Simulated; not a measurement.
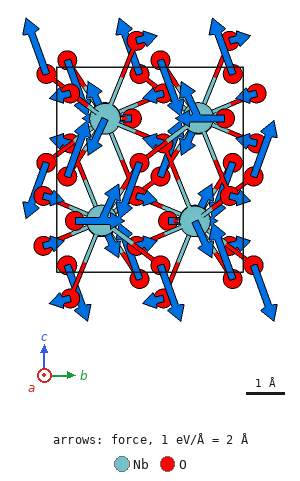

Starting geometry of crystalline Nb2O5 (a generated structure, set up in C2/c) with the computed forces as blue arrows. The picture is a ball-and-stick view of the conventional cell (2 times the calculation's cell), seen along the a axis. Lengths and directions refer to the drawn axes.

Method: DFT, PBE, plane-wave PAW, default files, scalar-relativistic.

Input
```yaml
crystal:
  lattice:
    - [6.4898356147, -2.4878552867, 0.0]
    - [6.4898356147, 2.4878552867, 0.0]
    - [-1.472035424, 0.0, 5.4745969313]
  atoms:
    - { symbol: Nb, position: [0.3809945701, 0.8982385097, 0.7479010794] }
    - { symbol: Nb, position: [0.1017614903, 0.6190054299, 0.7520989206] }
    - { symbol: Nb, position: [0.6190054299, 0.1017614903, 0.2520989206] }
    - { symbol: Nb, position: [0.8982385097, 0.3809945701, 0.2479010794] }
    - { symbol: O, position: [0.4484689741, 0.3359148823, 0.5333598552] }
    - { symbol: O, position: [0.6640851177, 0.5515310259, 0.9666401448] }
    - { symbol: O, position: [0.5515310259, 0.6640851177, 0.4666401448] }
    - { symbol: O, position: [0.3359148823, 0.4484689741, 0.0333598552] }
    - { symbol: O, position: [0.7219988968, 0.8665040129, 0.8718171235] }
    - { symbol: O, position: [0.1334959871, 0.2780011032, 0.6281828765] }
    - { symbol: O, position: [0.2780011032, 0.1334959871, 0.1281828765] }
    - { symbol: O, position: [0.8665040129, 0.7219988968, 0.3718171235] }
    - { symbol: O, position: [0.0971176694, 0.9028823306, 0.75] }
    - { symbol: O, position: [0.9028823306, 0.0971176694, 0.25] }
kpoints:
  mp_grid: { grid: [5, 5, 5] }
scf:
  occupations: { method: fermi_dirac, width: 0.02 }
hamiltonian:
  xc: pbe
  pseudopotentials: { kind: paw }
output:
  forces: true
  stress: true
  populations: true
  efg:
    quadrupole_moments_barn: { Nb: -0.32, O: -0.02558 }
    contact_densities: true
  write_density: true
  write_potential: true
  elf: true
  volumetric_format: npy
relax:
  f_tol: 0.02
  max_steps: 60
```

Launched with:
```bash
dft run input.yaml --threads 4 --pin off --max-ram 8192MiB --backend cpu --events-out ev --progress --plain --runs-dir out
```

What follows when this structure is relaxed?

It isn't relaxed: the largest force vector, on O atoms, is 0.83 eV/Å. The final displacements follow the starting forces only in part (cosine between the two patterns 0.67). The energy falls by 13.8 meV per atom in 4 accepted moves (5 points after the start). Largest force component: 0.76 eV/Å at the start, 0.01 eV/Å at the end. The line search rejected the trial step at point 3 of the run, counted from 0. The largest moves, 0.12 Å, are those of O13 and O14. O14 goes along +b. By element the largest moves are O 0.12 Å, Nb 0.03 Å. The cell doesn't change. Among the contacts that change: Nb1–O7 1.840 → 1.802 Å, Nb1–O10 1.984 → 1.962 Å, Nb1–O13 1.952 → 1.932 Å, Nb1–O11 2.265 → 2.254 Å. Among the angles between lasting bonds that change: Nb1–O13–Nb2 136.9° → 143.2°, Nb1–O7–Nb4 152.1° → 155.2°, O11–Nb4–O14 101.4° → 103.9°. The space group stays C2/c (No. 15).

Run time: the run behind this (14 atoms in its input) needed 28 s of wall time on 4 threads of Intel Xeon Platinum 8488C (Sapphire Rapids), with a peak memory of 0.94 GiB. The host was shared with other jobs. The program was a development build.
